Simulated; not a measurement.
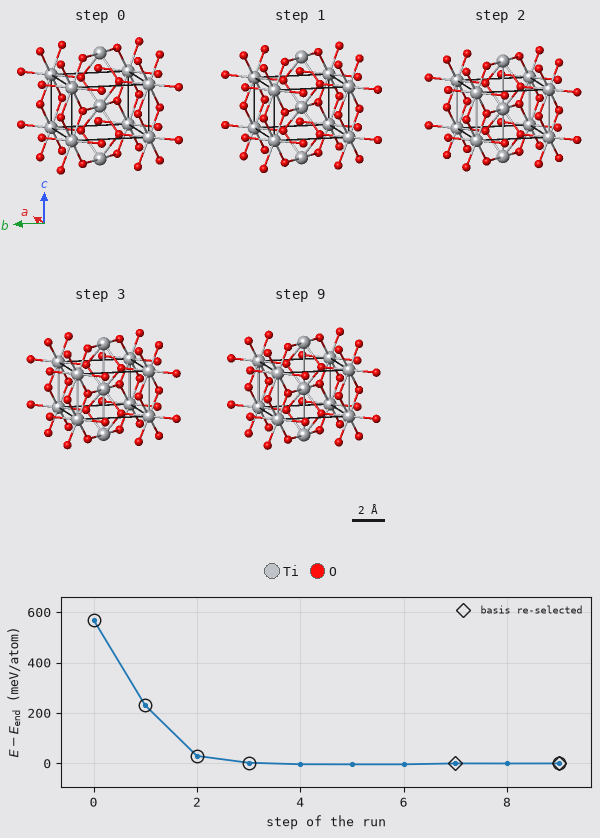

Frames of a relaxation of solid TiO₂ (built on the rutile host type), marked on the history of the run. Style: ball-and-stick. Shown: the cell of the calculation, from a free direction.

Level of theory: DFT, PBE, plane waves, PAW.

The input:
```yaml
crystal:
  lattice:
    - [5.03771217, 0.0, 0.0]
    - [0.0, 5.03771217, 0.0]
    - [0.0, 0.0, 3.39120203]
  atoms:
    - { symbol: Ti, position: [0.5, 0.5, 0.5] }
    - { symbol: Ti, position: [0.0, 0.0, 0.0] }
    - { symbol: O, position: [0.1940277, 0.8059723, 0.5] }
    - { symbol: O, position: [0.8059723, 0.1940277, 0.5] }
    - { symbol: O, position: [0.3059723, 0.3059723, 0.0] }
    - { symbol: O, position: [0.6940277, 0.6940277, 0.0] }
kpoints:
  mp_grid: { grid: [6, 6, 8] }
hamiltonian:
  xc: pbe
scf:
  occupations: { method: fermi_dirac, width: 0.02 }
relax:
  f_tol: 0.005
  cell: {}
```

Run as
```bash
dft run input.yaml --threads 2 --pin off --max-ram 29491MiB --backend cpu --events-out ev --progress --plain --runs-dir out
```

Describe the path.

Answer. The largest moves relative to the cell, 0.006 Å, are those of O3, O4, O5 and O6. O5 goes along [−1 −1 0]. Ti stays in place. Cell: a = b 5.038 → 4.644 Å (−7.8 %), c 3.391 → 2.964 Å (−12.6 %). Volume −25.7 %. Some distances before and after: Ti1–Ti1 3.391 → 2.964 Å, Ti1–O5 2.188 → 1.958 Å, Ti1–O3 2.180 → 2.004 Å. Among the angles between lasting bonds that change: O5–Ti1–O5 101.6° → 98.4°, Ti2–O3–Ti2 101.6° → 98.4°, O5–Ti1–O6 78.4° → 81.6°. The space group stays P4_2/mnm (No. 136). Over 7 accepted moves (9 points after the start) the energy falls by 570 meV per atom. The largest force component goes from 0.37 to under 0.0001 eV/Å. Pressure: −35.69 GPa at the start and −0.01 GPa at the end. The SCF was repeated twice at an unchanged geometry on a basis and grid sized afresh for the cell, which shifted the energy by 3.8 meV per atom at most. Cost: 23 s on 2 threads of AMD EPYC 7R13 Processor (Zen 3), on a shared host, peak memory 0.56 GiB. Energy changes below include the shifts from bases selected anew. From step 0 to 1: volume −11.0 %, energy −340 meV per atom. From step 1 to 2: volume −10.8 %, energy −200 meV per atom. From step 2 to 3: O atoms move most (0.02 Å), volume −7.8 %, energy −27.1 meV per atom. From step 3 to 9: volume +1.4 %, energy −2.7 meV per atom.

| step | E − E(0), meV/atom | largest force component, eV/Å | pressure, GPa | volume, Å³/atom | note |
| --- | --- | --- | --- | --- | --- |
| 0 | 0.00 | 0.3681 | -35.69 | 14.344 |  |
| 1 | -339.53 | 0.2985 | -27.76 | 12.766 |  |
| 2 | -539.97 | 0.0198 | -12.00 | 11.388 |  |
| 3 | -567.07 | 0.1215 | 5.50 | 10.501 |  |
| 4 | -573.02 | 0.0308 | -0.71 | 10.736 |  |
| 5 | -573.35 | 0.0270 | -0.11 | 10.692 |  |
| 6 | -573.39 | 0.0002 | 0.00 | 10.690 |  |
| 7 | -569.63 | 0.0001 | -0.73 | 10.690 | same geometry, new basis |
| 8 | -569.89 | 0.0000 | 0.01 | 10.651 |  |
| 9 | -569.73 | 0.0001 | -0.01 | 10.651 | same geometry, new basis |
